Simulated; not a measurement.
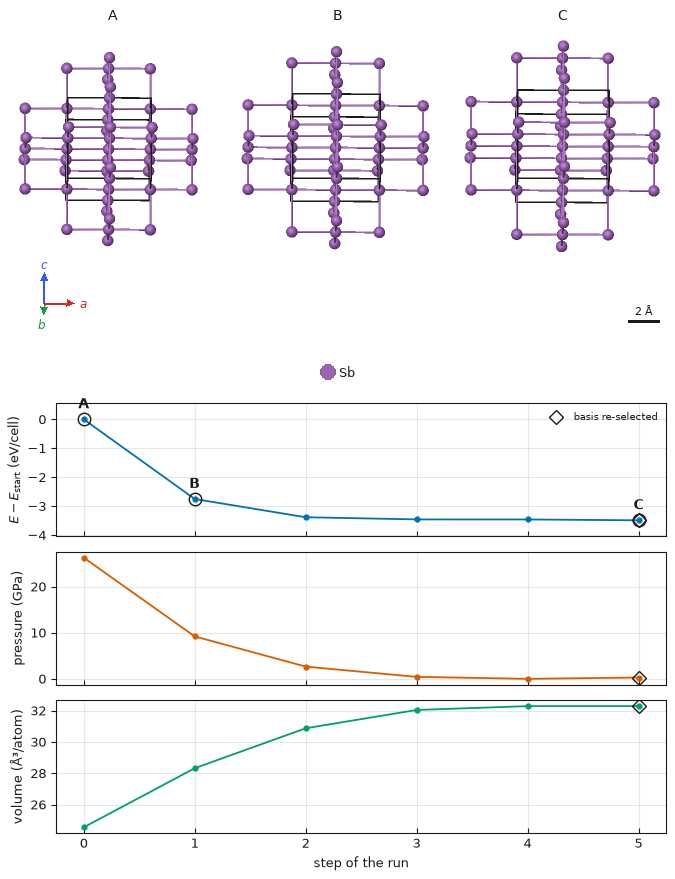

Frames of a relaxation of solid Sb (a generated structure, set up in Pm-3m) (coarse preliminary run), marked on the history of the run. The picture is a ball-and-stick view of the cell of the calculation, seen from a free direction.

The calculation used an electronic-structure code, DFT PBE, scalar-relativistic, plane waves, PAW. Set-up: plane-wave cutoff 420 eV; k-point mesh 4 × 4 × 4; occupations gaussian; smearing width 0.1 eV; no spin polarisation; cell and atoms relaxed; force threshold 0.04 eV/Å; at most 70 steps.

Question: What happens along the run?

Answer: No atom moves by more than 0.005 Å relative to the cell. The volume changes by +31.5 %, with a = b = c 5.560 → 6.091 Å (+9.6 %). Among the contacts that change: Sb–Sb 2.780 → 3.046 Å. The space group stays Pm-3m (No. 221). The energy falls by 3.488 eV per cell of the calculation in 4 accepted moves (5 points after the start). All forces vanish by symmetry, so only the cell relaxes. Pressure: 26.28 GPa at the start and 0.29 GPa at the end. The SCF was repeated once at an unchanged geometry on a basis and grid sized afresh for the cell, which shifted the energy by 28.7 meV per cell of the calculation at most. Energy changes below include the shifts from bases selected anew. From step 0 to 1: volume +15.3 %, energy −2.752 eV per cell of the calculation. From step 1 to 5: volume +14.0 %, energy −0.736 eV per cell of the calculation.

| step | E − E(0), meV/atom | pressure, GPa | volume, Å³/atom | note |
| --- | --- | --- | --- | --- |
| 0 | 0.00 | 26.28 | 24.554 |  |
| 1 | -393.13 | 9.21 | 28.323 |  |
| 2 | -483.15 | 2.65 | 30.872 |  |
| 3 | -493.86 | 0.43 | 32.039 |  |
| 4 | -494.13 | 0.00 | 32.285 |  |
| 5 | -498.23 | 0.29 | 32.285 | same geometry, new basis |

Cost: the PBE cell relaxation behind this (7 atoms in its input) took 28 s of wall time on one thread of Intel Xeon 6975P-C (Granite Rapids), with a peak memory of 0.55 GiB. Command: `dft run input.yaml --threads 1 --pin off --max-ram 2048MiB --backend cpu --events-out ev --progress --plain --runs-dir out`. The host was shared, and the program was a development build.
